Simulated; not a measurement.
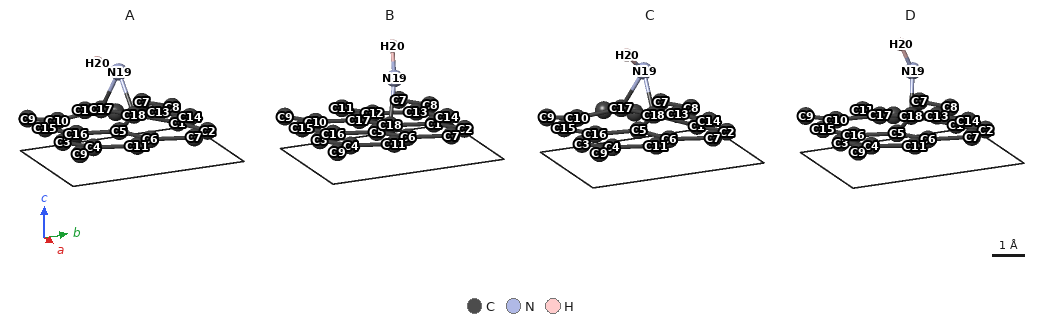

4 geometries from one relaxation of a slab of composition HC₁₈N, in shuffled order. The picture is a ball-and-stick view of the cell of the calculation, outlined in the plane, without the vacuum (origin shifted), seen slightly off an axis.

It is NH on graphene monolayer, set down by a guess. The run was meant to prepare an end point of a later path (molecule hop) calculation, from a guessed geometry; whether the relaxed structure still is that end point isn't judged here.

Theory: DFT PBE, scalar-relativistic, plane waves, PAW. Set-up: plane-wave cutoff 420 eV; k-point mesh 2 × 2 × 1; occupations fermi dirac; smearing width 0.05 eV; no spin polarisation; atoms relaxed in a fixed cell; force threshold 0.03 eV/Å; at most 60 steps.

**Order the frames from highest to lowest energy.**

B, D, C, A. They are steps 0, 3, 6, 12, at +3.495 eV per cell of the calculation, +1.625 eV per cell of the calculation, +0.218 eV per cell of the calculation relative to the last. H20 moves most relative to the structure's centre: 1.34 Å at 71° to the normal (−c side). By element the largest moves are H 1.34 Å, N 0.55 Å, C 0.36 Å. The cell doesn't change. Near-neighbour distances that change, for instance: C1–N19 1.903 → 2.464 Å, C17–N19 1.903 → 1.493 Å, C17–C18 1.424 → 1.518 Å, C10–C17 1.424 → 1.465 Å. New near contacts form: C17–N19 (1.90 → 1.49 Å). Bond angles that change, for instance: C18–N19–H20 163.6° → 107.6°, C1–C18–N19 80.9° → 112.7°, C17–C18–N19 80.9° → 59.4°. The energy falls by 3.495 eV per cell of the calculation in 11 accepted moves (12 points after the start). The largest force component goes from 2.6 to 0.01 eV/Å. 1 step only repeated the SCF at the same geometry. Cost: 35 s on 1 thread of AMD EPYC 9R45 96-Core Processor (Zen 5), with other jobs on the host, peak memory 0.71 GiB.

Limits of the set-up: the periodic images lie only 7.4 Å apart, so the values are limited by the cell's size.
